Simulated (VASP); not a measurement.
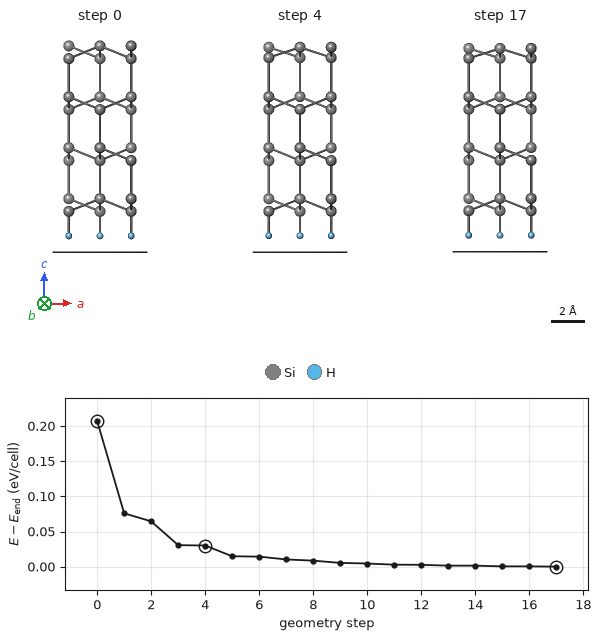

Frames of a relaxation of a slab of composition Si₈H, marked on the history of the run. Style: ball-and-stick. Shown: the cell of the calculation, outlined in the plane, without the vacuum (origin shifted), along the b axis.

The run lets the atoms move in a fixed cell.

These are results of Kohn-Sham DFT of a periodic cell, LDA, VASP PAW LDA potentials, recommended in VASP, not measurements.

Input file:
```
PREC = Accurate ; ENCUT = 520
EDIFF = 1E-7 ; ISMEAR = 0
SIGMA = 0.05 ; LREAL = False
LASPH = True ; NELM = 120
ALGO = Normal ; ISIF = 2
LWAVE = False ; LCHARG = False
LDIPOL = True ; IDIPOL = 3
DIPOL = 0.5 0.5 0.501 ; IBRION = 2
NSW = 90 ; EDIFFG = -0.02
KPAR = 8
```

Launched with:
```bash
cat potpaw_LDA.64/Si/POTCAR potpaw_LDA.64/H/POTCAR > POTCAR
mpirun -np 8 vasp_std > vasp.out
```

Question: Describe the path.

Answer: The largest moves relative to the layer's centre, 0.15 Å, are those of Si atoms. Largest moves by element: Si 0.15 Å, H 0.03 Å. The cell doesn't change. Some distances before and after: Si–Si 2.340 → 2.288 Å, Si–Si 2.339 → 2.356 Å, Si–Si 2.340 → 2.331 Å, H–Si 1.500 → 1.506 Å. Bond angles that change, for instance: Si–Si–Si 109.5° → 105.4°, Si–Si–Si 109.5° → 113.2°. The energy falls by 0.207 eV per cell of the calculation in 17 geometry steps. The largest force component goes from 0.8 to 0.0036 eV/Å. From step 0 to 4: Si atoms move most (0.08 Å), energy −0.177 eV per cell of the calculation. From step 4 to 17: Si atoms move most (0.07 Å), energy −30.1 meV per cell of the calculation.

The LDA relaxation behind this (27 atoms in its input) took 75 min (wall time) on 8 MPI ranks of Intel Xeon Platinum 8259CL (Skylake/Cascade Lake). The host was shared with other jobs, which can slow a run.
